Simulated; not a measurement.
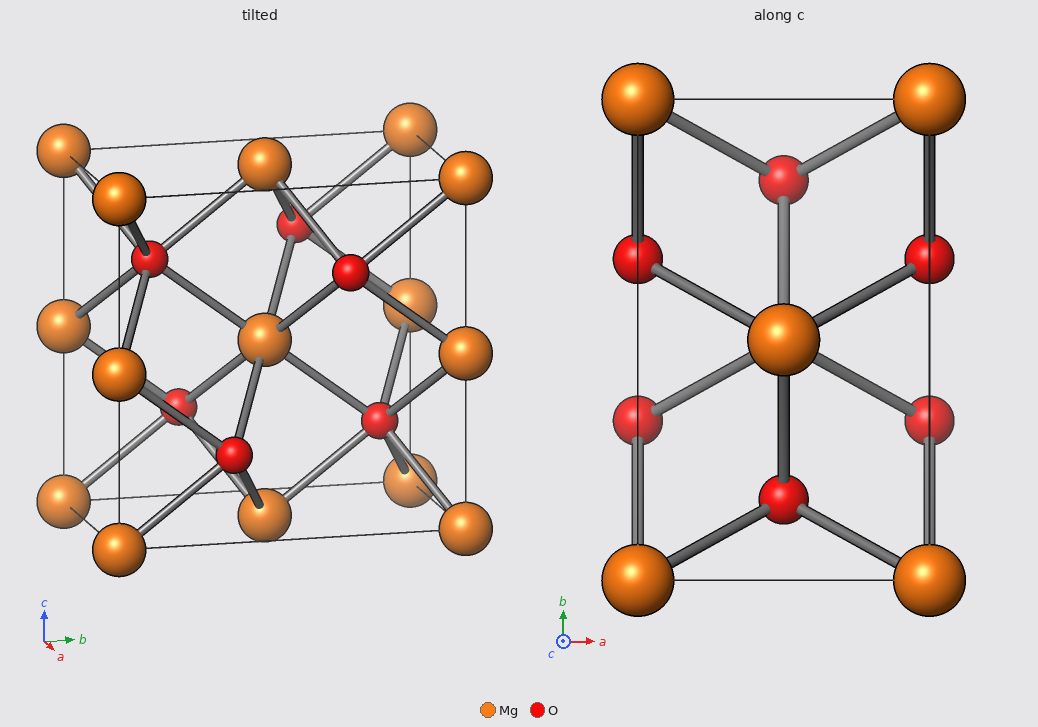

Drawn in the ball-and-stick manner and seen slightly off an axis and along the c axis. The lines enclose the conventional unit cell; boundary atoms appear with their images.

MgO, space group Cmcm (No. 63), a = 3.070 Å, b = 5.063 Å, c = 5.092 Å, α = 90.00°, β = 90.00°, γ = 90.00°. The structure comes from a structure type filled with these elements by a generator (whether the compound takes this form wasn't checked). The cell was then strained or its atoms displaced on purpose. A calculation with the program used it as input.

This one geometry was computed with an electronic-structure code (DFT, plane waves, PAW) at three levels of theory: HSE06, r2SCAN and PBE. It was relaxed with r2SCAN and then strained.

Q: Which level gives the highest pressure at this volume, and what does that say about its equilibrium volume?

A: Highest: PBE (-1.2 GPa), which points to the largest equilibrium volume. Lowest, with the smallest volume: HSE06 (-6.9 GPa) and r2SCAN (-6.6 GPa). Levels within 0.5 GPa of each other can't be told apart.

Q: How does the band gap change with the level of theory?

A: PBE: a gap of 4.04 eV, direct; r2SCAN: a gap of 4.89 eV, direct; HSE06: a gap of 5.74 eV, direct.

Q: Collect the results in a table.

A:
| level | cutoff (eV) | k-mesh of the run's cell | gap (eV) | pressure (GPa) |
| --- | --- | --- | --- | --- |
| HSE06 | 420 | 9×9×4 | 5.74 | -6.9 |
| r2SCAN | 500 | 12×12×6 | 4.89 | -6.6 |
| PBE | 420 | 12×12×6 | 4.04 | -1.2 |

Gaps are taken on the k-mesh, the band path or extra points of each run.

Wall times with 4 atoms in the input: PBE single point, 3.8 s; r2SCAN single point, 8.2 s; HSE06 single point, 98 s. They ran on 4 threads of Arm Neoverse N1. Launch command: `dft run input.yaml --threads 4 --pin off --max-ram 3686MiB --backend cpu --events-out ev --progress --plain --runs-dir out`. The times give a sense of scale, and aren't a controlled comparison. The hosts were shared, so the times are rough. The program was a development build.
